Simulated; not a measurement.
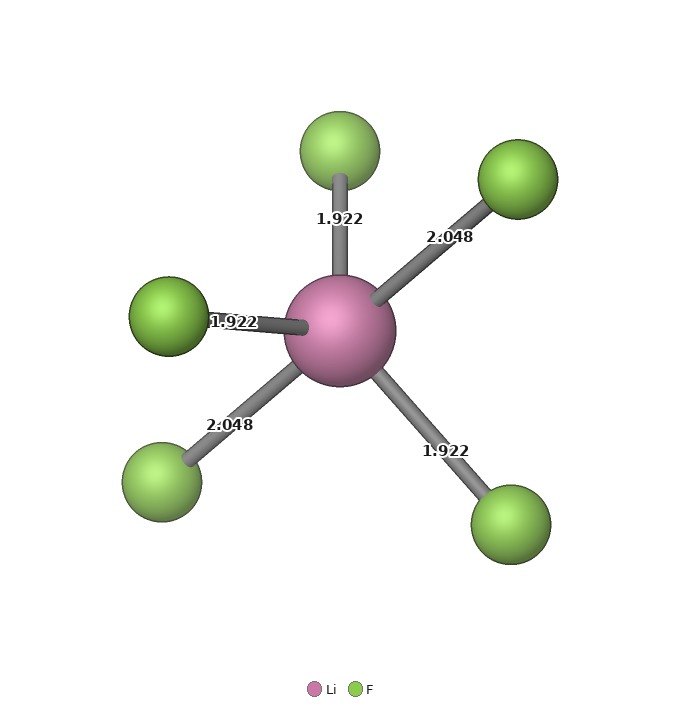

The surroundings of site Li1 (at 0.333, 0.667, 0.250) in LiF in space group P6_3/mmc, with bond lengths in Å.

Source of the atomic positions: the geometry relaxed with DFT, PBE, plane waves, PAW; the starting structure was generated, so it need not be a known form of this composition.

```xyz
4
Lattice="3.3293 0.0000 0.0000 -1.6646 2.8832 0.0000 0.0000 0.0000 4.0958" Properties=species:S:1:pos:R:3 pbc="T T T"
Li    0.0000    1.9222    1.0239
Li    1.6646    0.9611    3.0718
F     1.6646    0.9611    1.0239
F     0.0000    1.9222    3.0718
```

Bond valence s = exp((R0 − d)/b), R0 fitted to published crystal structures with b = 0.37 Å; R0 in Å: Li+–F 1.348.

Calculate the bond-valence sum of Li1 from the bonds drawn.

3 × 0.212 + 2 × 0.151 = 0.94 v.u., against a formal valence of 1: a close match.

And over the whole structure?

| site | x, y, z | formal valence | bond-valence sum | difference |
| --- | --- | --- | --- | --- |
| Li1 | 0.333, 0.667, 0.250 | +1 | 0.95 | -0.05 |
| F1 | 0.667, 0.333, 0.250 | −1 | 0.95 | -0.05 |

These sums include all anions within 5 Å. The global instability index (root mean square of the differences over all atoms) is 0.05 v.u.: little strain. Cells relaxed with PBE tend to have slightly long bonds, which would lower such sums; a cell held at other lengths needn't follow.

The PBE relaxation behind this (4 atoms in its input) took 82 s of wall time on 2 threads (processor not recorded). The command was `dft run input.yaml --threads 2 --pin off --max-ram 2211MiB --backend cpu --events-out ev --progress --plain --runs-dir out`. The program was a development build.
